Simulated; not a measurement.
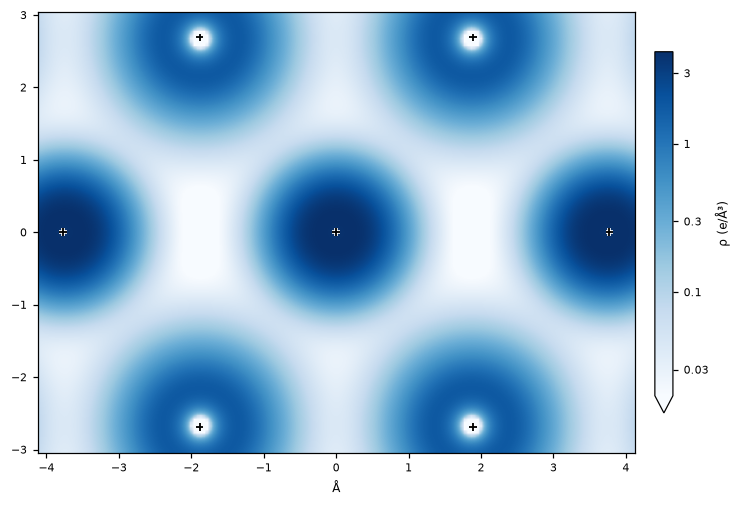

The valence pseudo-density on a plane through atoms (crosses mark nuclei in the plane).

The calculation used DFT, r2SCAN, plane waves, PAW.

Candidates:
A. InBi, a = 5.21 Å, b = 5.21 Å, c = 6.31 Å, α = 90.00°, β = 90.00°, γ = 120.00°. Space group P6₃/mmc; started from the h-MgO (five-fold) prototype, which need not be the ambient phase.
B. KCl, a = 3.77 Å, b = 3.77 Å, c = 3.84 Å, α = 90.00°, β = 90.00°, γ = 90.00°. Space group P4/mmm; started from the CsCl prototype, which need not be the ambient phase; changed on purpose from its base cell (uniaxial z strain +1.8%).
C. SnO, a = 4.39 Å, b = 4.39 Å, c = 5.48 Å, α = 90.00°, β = 90.00°, γ = 120.00°. Space group R-3m; started from the CsCl prototype, which need not be the ambient phase; changed on purpose from its base cell (shear 111 strain +1.9%).

Which candidate gave the map?

Candidate B: KCl on the (101) plane of the conventional cell, which holds K and Cl. K–Cl (3.29 Å): ρ is about 0.07 e/Å³ halfway.

Wall times: r2SCAN single point (2 runs, 2 atoms), 4 to 9.6 s each on 4 threads; r2SCAN relaxation (4 atoms), 62 s on 2 threads. The processor wasn't recorded. The times give a sense of scale, and aren't a controlled comparison. The program was a development build.
